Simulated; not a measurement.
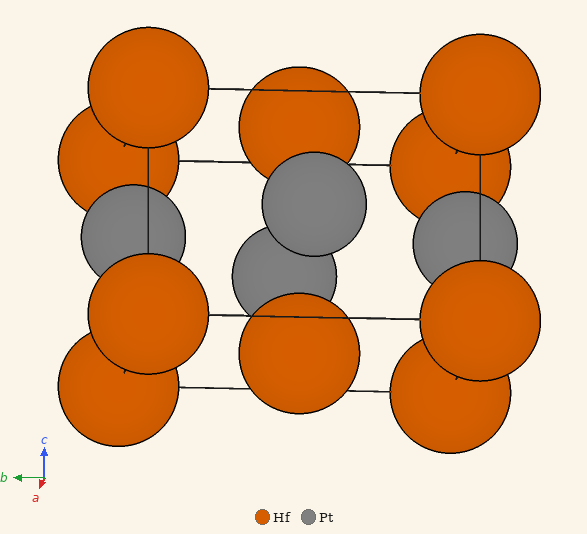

Drawn in the spheres-only manner and seen from a general direction. Thin lines show the conventional unit cell, with boundary atoms drawn in all their periodic places.

The cell is given by a = 4.643 Å, b = 4.784 Å, c = 3.333 Å, α = 90.00°, β = 90.00°, γ = 90.00°.

> Read off the composition.

HfPt. The cell holds 2 Hf, 2 Pt, counting shared atoms by their share.

> What lattice type does the structure have?

Base-centred orthorhombic.

> Identify the space group.

Cmmm (No. 65), with Hf on 2a and Pt on 2c.

It derives from a structure type known for this compound. The cell was then strained or its atoms displaced on purpose. A calculation with the program used it as input.

Cost: the PBE single point behind this (2 atoms in its input) took 3.5 s of wall time on 2 threads of Arm Neoverse V2, with a peak memory of 0.43 GiB. The host was shared, and the program was a development build.
